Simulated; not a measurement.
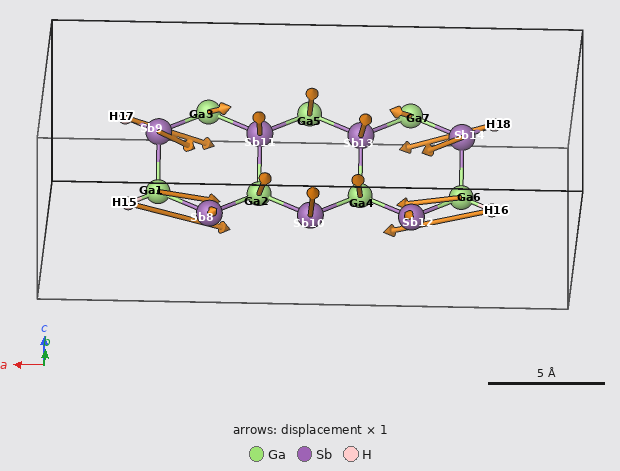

This is a relaxation of a wire of composition Ga$_{7}$Sb$_{7}$H$_{4}$. The starting structure is drawn; orange arrows show the displacements (the part carried along by the change of the cell is left out), at their true length.

The picture is a ball-and-stick view of the cell of the calculation, with the vacuum cut short, seen from a free direction.

Case: armchair ribbon, 7 formula units a period, edges capped with H.

Computed with DFT PBE, scalar-relativistic, plane waves, PAW. Set-up: plane-wave cutoff 420 eV; k-point mesh 1 × 1 × 5; occupations gaussian; smearing width 0.05 eV; no spin polarisation; cell relaxed at fixed a, b, alpha, beta, gamma; force threshold 0.02 eV/Å; at most 45 steps.

Question: What did the optimiser do to the structure, and how much energy did it gain?

Answer: The largest moves relative to the structure's centre, 5.40 Å, are those of H15 and H16. By element the largest moves are H 5.40 Å, Ga 3.00 Å, Sb 2.85 Å. Along the periodic axis the drawn cell goes c 7.579 → 7.365 Å (−2.8 %). Some distances before and after: Ga3–Sb9 2.621 → 2.669 Å, Sb14–H18 1.710 → 1.727 Å, Ga2–Sb10 2.621 → 2.635 Å, Ga2–Sb11 2.621 → 2.631 Å. Among the angles between lasting bonds that change: Ga7–Sb14–H18 113.2° → 93.2°, Ga4–Sb12–Ga6 113.2° → 93.4°, Ga2–Sb10–Ga4 113.2° → 96.0°. The energy falls by 1.408 eV per cell of the calculation in 39 accepted moves (44 points after the start). The largest force component goes from 0.37 to 0.0083 eV/Å. The line search rejected the trial steps at points 16, 23, 30, 37 of the run, counted from 0. At 1 point the geometry stayed and the basis and grid were re-selected for the new cell (energy shift of 3.6 meV per cell of the calculation at most each time). Cost: 21 min on 4 threads of Arm Neoverse V2 (shared host), peak memory 3.2 GiB.
